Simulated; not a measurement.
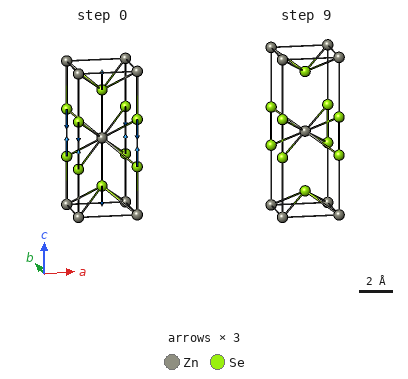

The structure of crystalline ZnSe2 (built on the MoSi2 (C11b)_139 type) (coarse preliminary run) before (left) and after (right) a relaxation, at one scale. The blue arrows give the displacements (the part carried along by the change of the cell is left out), magnified 3 times.

The picture is a ball-and-stick view of the conventional cell (2 times the calculation's cell), seen slightly off an axis. Lengths and directions refer to the drawn axes.

Case: MoSi2 (C11b) type (I4/mmm, No. 139).

Method: DFT r2SCAN, scalar-relativistic, plane waves, PAW. Set-up: plane-wave cutoff 500 eV; k-point mesh 6 × 6 × 6; occupations gaussian; smearing width 0.1 eV; no spin polarisation; cell and atoms relaxed; force threshold 0.04 eV/Å; at most 70 steps.

Describe what moved and what it gained.

Answer. Over 7 accepted moves (9 points after the start) the energy falls by 0.885 eV per cell of the calculation. Largest force component: 1.2 eV/Å at the start, 0.00062 eV/Å at the end. The pressure goes from −5.70 to −0.01 GPa. The line search rejected the trial step at point 2 of the run, counted from 0. At 1 point the geometry stayed and the basis and grid were re-selected for the new cell (energy shift of 0.5 meV per cell of the calculation at most each time). The largest moves relative to the cell, 0.44 Å, are those of Se atoms. Zn stays in place. The drawn cell changes as follows: a = b 3.730 → 3.591 Å (−3.7 %), c 9.150 → 10.049 Å (+9.8 %); the volume changes by +1.8 %. Some distances before and after: Se–Zn 3.065 → 3.809 Å, Se–Se 3.020 → 2.431 Å, Se–Se 3.062 → 3.630 Å, Se–Zn 3.039 → 2.815 Å. The space group stays I4/mmm (No. 139).

Run time: the r2SCAN cell relaxation behind this (3 atoms in its input) took 1.7 min of wall time on one thread of Arm Neoverse V2, with a peak memory of 0.53 GiB. Launch command: `dft run input.yaml --threads 1 --pin off --max-ram 3072MiB --backend cpu --events-out ev --progress --plain --runs-dir out`. The host was shared, so the time is rough. The program was a development build.
